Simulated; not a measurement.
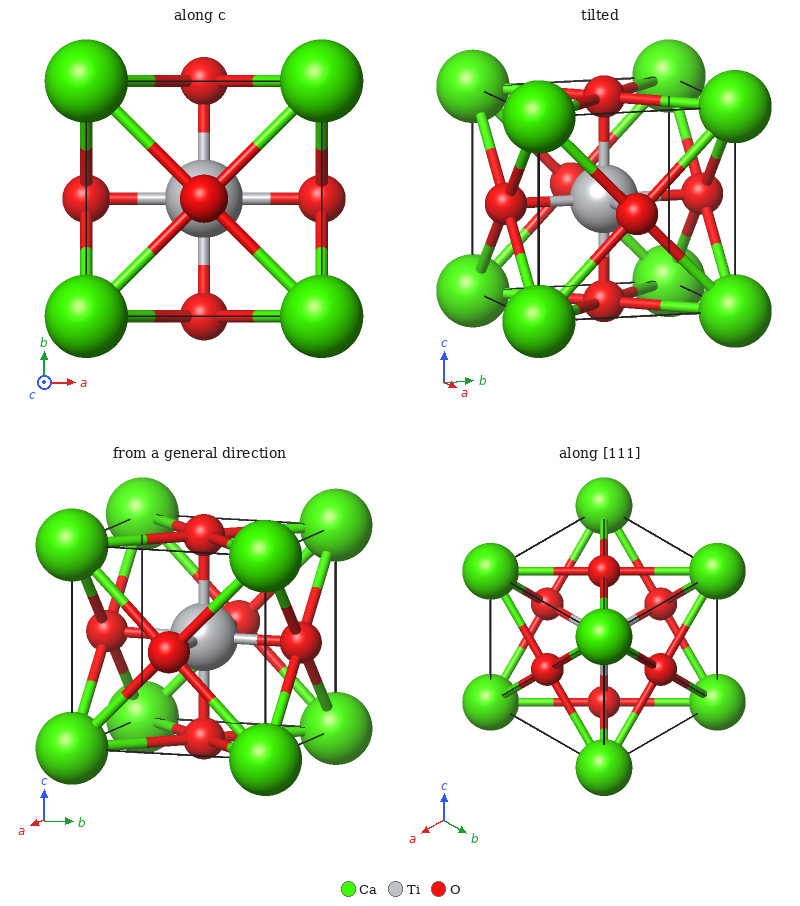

Structure drawing (ball-and-stick), viewed along the c axis, slightly off an axis, from a general direction and along [111]. Atoms at the boundary of the conventional unit cell (the box) are drawn once for each face, edge or corner they touch.

### What is the formula unit?

CaTiO3. The cell holds 1 Ca, 1 Ti, 3 O, counting shared atoms by their share.

### Lattice type?

Primitive cubic.

### Space group?

Pm-3m (No. 221), with Ca on 1a, Ti on 1b and O on 3c.

### To which structure type does it belong?

Cubic perovskite.

### Is the bonded network molecular, chain-like, layered or three-dimensional?

The bonds build a three-dimensional framework.

The cell started as a structure type known for this compound. The cell was then strained or its atoms displaced on purpose. It went into a calculation with the program.

At this level of theory the run's own cell isn't at rest (compressed, at 8 GPa), so its distances can differ from those at equilibrium, the more so the softer the solid.

Cost: the PBE single point behind this (5 atoms in its input) needed 0.52 s of wall time on 4 threads of Intel Xeon 6975P-C (Granite Rapids), with a peak memory of 0.42 GiB. The host was shared, so the time is rough. The program was a development build.
